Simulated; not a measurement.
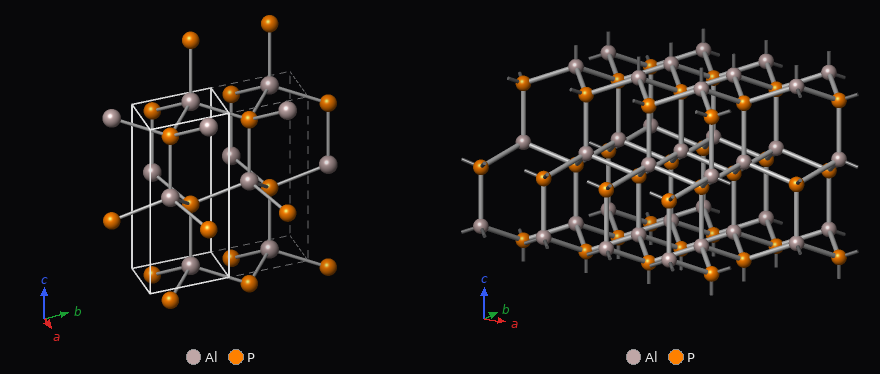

Left: the structure. Right: its underlying net. Nodes are coloured by element. Short stubs are edges that leave the cut-out.

AlP (space group P6_3mc, No. 186): coordinates from a relaxation with the program, DFT, PBE, PAW with the program's default frozen-core files, scalar-relativistic; the starting structure was generated, so it need not be a known form of this composition.

Bonds are taken as Al–P below 2.7 Å. Atoms with one bond or none are removed and atoms with two bonds are replaced by edges, until no such atom is left.

The result is a uninodal 4-connected, three-periodic net: Al and P are 4-connected nodes. It is the lon net, known from lonsdaleite, wurtzite and tridymite. It is a single net, without interpenetration.

```csv
node,links,point symbol,coordination sequence
Al and P,4,6^6,4 12 25 44 67
```

Run time: the run behind this (4 atoms in its input) took 14 s on one thread (processor not recorded). Command: `dft run input.yaml --threads 1 --pin off --max-ram 3072MiB --backend cpu --events-out ev --progress --plain --runs-dir out`. The program was a development build.
